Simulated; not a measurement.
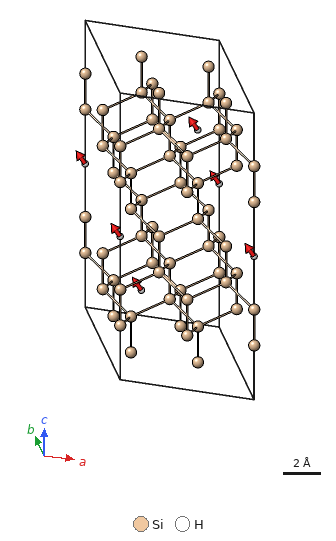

This is a relaxation of a defect cell of composition Si16H. The starting structure is drawn; red arrows show the displacements, at their true length.

Style: ball-and-stick. Shown: the conventional cell (3 times the calculation's cell) (origin shifted), from a free direction. Lengths and directions refer to the drawn axes.

It is an interstitial H in diamond Si. The run prepares the start of a later molecular dynamics calculation, from a guessed geometry.

These are results of DFT PBE-D3(BJ), scalar-relativistic, plane waves, PAW, not measurements. Settings: plane-wave cutoff 420 eV; k-point mesh 2 × 2 × 2; occupations fermi dirac; smearing width 0.02 eV; collinear spin; atoms relaxed in a fixed cell; force threshold 0.08 eV/Å; at most 25 steps.

Which element moves most?

Hydrogen: up to 0.93 Å, against 0.08 Å for silicon.

What did the optimiser do to the structure, and how much energy did it gain?

The atom that moves furthest is the H atom (0.93 Å along [−2 2 1]). Largest moves by element: H 0.93 Å, Si 0.08 Å. The cell stays as it was. Some distances before and after: H–Si 2.210 → 1.685 Å, H–Si 2.231 → 1.991 Å, Si–Si 2.351 → 2.383 Å, Si–Si 2.351 → 2.335 Å. New near contacts form: H–Si (2.21 → 1.68 Å). Among the angles between lasting bonds that change: Si–Si–Si 109.5° → 106.9°. After 9 geometry steps the energy has fallen by 0.182 eV per cell of the calculation. The largest force component goes from 0.12 to 0.023 eV/Å. The forces were under the threshold at step 1 (counted from 0), but the run went on from there. The program noted that the starting moments weren't kept.

Limits of the set-up: the k-point mesh may be coarse for a cell with partly filled bands; the periodic images lie only 7.7 Å apart, so the values are limited by the cell's size.

Cost: the PBE-D3(BJ) relaxation behind this (17 atoms in its input) needed 74 s of wall time on one thread (processor not recorded). Launch command: `dft run input.yaml --threads 1 --pin off --max-ram 3072MiB --backend cpu --events-out ev --progress --plain --runs-dir out`. The program was a development build.
